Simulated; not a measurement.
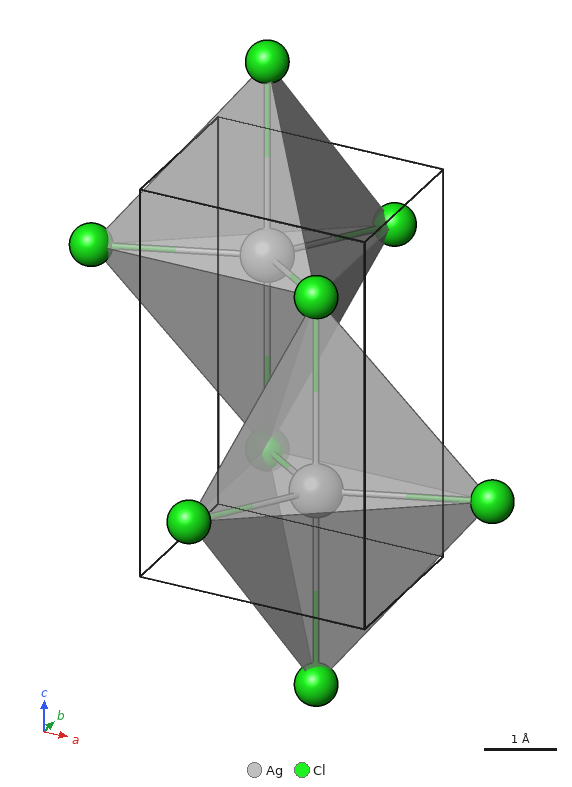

A polyhedral rendering, viewed slightly off an axis. The edges of the unit cell are marked. Some neighbours outside the box are added.

AgCl, a = 4.390 Å, b = 4.390 Å, c = 5.558 Å, α = 90.00°, β = 90.00°, γ = 120.00°. Within 0.01 Å the space group is P6_3/mmc (No. 194), primitive hexagonal. The model was built from a structure type filled with these elements by a generator (whether the compound takes this form wasn't checked). The cell was then strained or its atoms displaced on purpose. A calculation with the program used it as input.

This one geometry was computed with an electronic-structure code (DFT, plane waves, PAW) at three levels of theory: HSE06, PBE and r2SCAN. It was relaxed with r2SCAN and then strained.

How does the band gap change with the level of theory?

Answer. PBE: a gap of 1.32 eV, indirect; r2SCAN: a gap of 1.77 eV, indirect; HSE06: a gap of 2.79 eV, indirect.

Collect the results in a table.

Answer.
| level | cutoff (eV) | k-mesh of the run's cell | gap (eV) | pressure (GPa) |
| --- | --- | --- | --- | --- |
| HSE06 | 420 | 6×6×4 | 2.79 | 5.4 |
| PBE | 420 | 6×6×4 | 1.32 | 5.6 |
| r2SCAN | 500 | 6×6×4 | 1.77 | 4.3 |

Gaps are taken on the k-mesh or band path of each run.

Wall times with 4 atoms in the input: PBE single point, 2 s; r2SCAN single point, 4.9 s; HSE06 single point, 76 s. They ran on 4 threads (processor not recorded). Launch command: `dft run input.yaml --threads 4 --pin off --max-ram 3686MiB --backend cpu --events-out ev --progress --plain --runs-dir out`. Each time covers all that its run computed. The program was a development build.
